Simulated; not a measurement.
Consider LiGaH$_{4}$.

Input

```
crystal:
  lattice:
    - [-2.5343997846, 2.5343997846, 2.953933408]
    - [2.5343997846, -2.5343997846, 2.953933408]
    - [2.5343997846, 2.5343997846, -2.953933408]
  atoms:
    - { symbol: Li, position: [0.0, 0.0, 0.0] }
    - { symbol: Ga, position: [0.75, 0.25, 0.5] }
    - { symbol: H, position: [0.0736970489, 0.5961541465, 0.8668617114] }
    - { symbol: H, position: [0.7292924351, 0.2068353375, 0.1331382886] }
    - { symbol: H, position: [0.7931646625, 0.9263029511, 0.5224570976] }
    - { symbol: H, position: [0.4038458535, 0.2707075649, 0.4775429024] }
kpoints:
  mp_grid: { grid: [6, 6, 6] }
hamiltonian:
  xc: r2scan
  dispersion: rvv10
scf:
  occupations: { method: fermi_dirac, width: 0.03 }
relax:
  f_tol: 0.01
  cell: {}
  max_steps: 120
output:
  write_density: true
  write_potential: true
  elf: true
  volumetric_format: npy
```

Launched as:

```sh
dft run input.yaml --threads 2 --pin off --max-ram 2211MiB --backend cpu --events-out ev --progress --plain --runs-dir out
```

Below, planes, directions and counts refer to the conventional cell (a = 4.97 Å, b = 4.97 Å, c = 6.38 Å, α = 90.00°, β = 90.00°, γ = 90.00°).

The fields are those of the relaxed geometry.

Space group I-4; a cell that goes back to a database of computed crystals (as listed there, or changed since), not necessarily the ambient phase; started from the InPS4-82 prototype, which need not be the ambient phase.

All numbers below come from DFT, r2SCAN+rVV10, plane waves, PAW.

Question: What can the converged valence pseudo-density and electron localisation function tell about the bonding?

Answer: Ga–H (1.58 Å): the density is about 0.86 e/Å³ at the midpoint; the ELF climbs to about 1 towards the hydrogen.

Question: Does the calculation give a band gap?

Answer: It is gapped, with a Kohn–Sham gap of 5.1 eV at the computed k-points, an upper bound to the gap of this method.

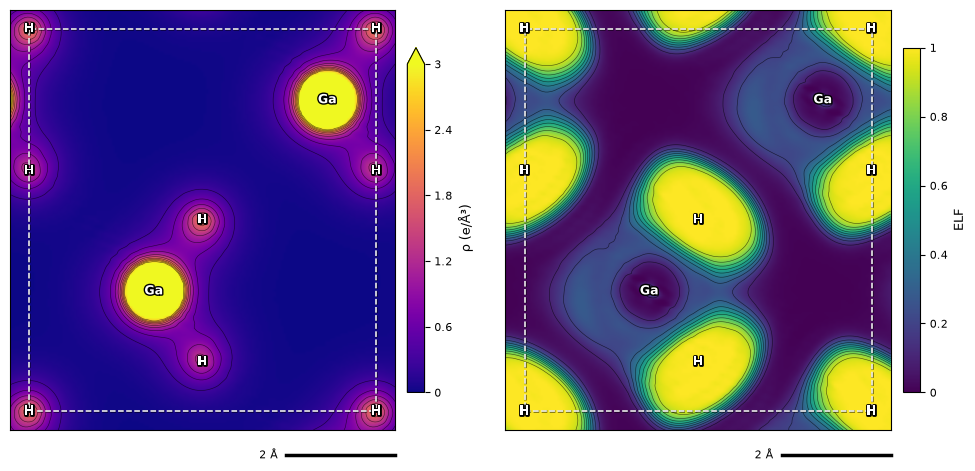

Computed valence pseudo-density and electron localisation function on the (11̄0) plane of the conventional cell, in this order. 

The density is the valence pseudo-density of a PAW calculation; it isn't the true density close to the nuclei.

Time and hardware: the r2SCAN+rVV10 relaxation behind this (6 atoms in its input) took 77 s of wall time on 2 threads of Arm Neoverse V2, with a peak memory of 0.69 GiB. The host was shared, so the time is rough. The program was a development build.
